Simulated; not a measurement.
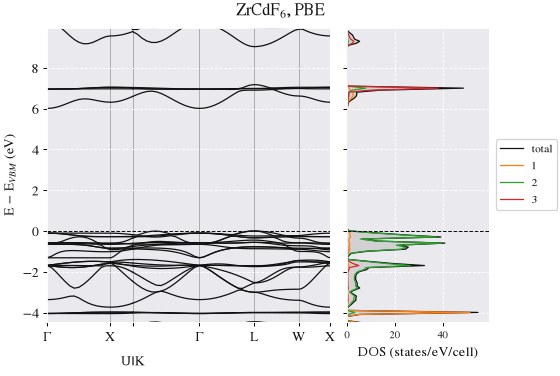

Band structure and density of states. Energies are counted from the top of the valence band. The partial curves are projected on Löwdin-orthogonalised atomic shells.

Structure: ZrCdF₆, space group Fm-3m, 8 atoms in the cell.

Computed with an electronic-structure code: DFT PBE, scalar-relativistic, plane waves, PAW, no spin polarisation, 6×6×6 k mesh, 420 eV cutoff.

Question: Assign each number in the legend. The candidates: Cd, F, Zr.

Answer: 1 is Cd; 2 is F; 3 is Zr.

Question: What does the band structure say about the gap?

Answer: The bands leave a gap. The gap along this path is 6.01 eV and indirect, from the valence-band top at L to the conduction-band bottom at Γ; the smallest direct gap is 6.12 eV, at Γ.

The structure is an invented one, so it need not be a known or stable phase.

Cost: the PBE single point behind this (8 atoms in its input) took 1.9 min of wall time on one thread of Intel Xeon Platinum 8259CL (Skylake/Cascade Lake), with a peak memory of 0.73 GiB. The host was shared, and the program was a development build.
